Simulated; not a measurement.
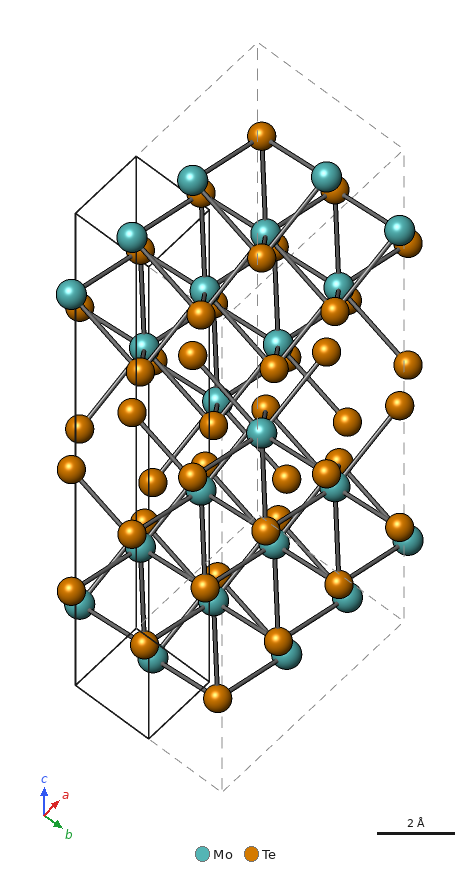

An orthographic ball-and-stick view of the structure, from a general direction. The drawing covers 3×2×1 cells, and the solid lines enclose one conventional unit cell. Bonded neighbours in the next cells are drawn too.

Te2Mo, space group P6_3/mmc (No. 194), a = 3.49 Å, b = 3.49 Å, c = 14.00 Å, α = 90.00°, β = 90.00°, γ = 120.00°.

Level of theory and settings: unnamed code, DFT, PBEsol, plane waves, PAW, plane waves up to 420 eV, k-points about 0.35 Å⁻¹ apart, Fermi-Dirac smearing of 0.05 eV, no spin polarisation.

What does the calculation say: metal or gapped?

A semiconductor at this level, with a gap of 0.77 eV, indirect; the smallest direct gap is 0.87 eV.

The structure was taken from a structure type filled with these elements by a generator (whether the compound takes this form wasn't checked). The picture shows the end point of a geometry optimisation with DFT, PBEsol, plane waves, PAW.

Timing: the PBEsol relaxation behind this (12 atoms in its input) needed 67 s on one NVIDIA H100 GPU, with 2 threads of AMD EPYC 7R13 (Zen 3). The host was shared, so the time is rough. The program was a development build.
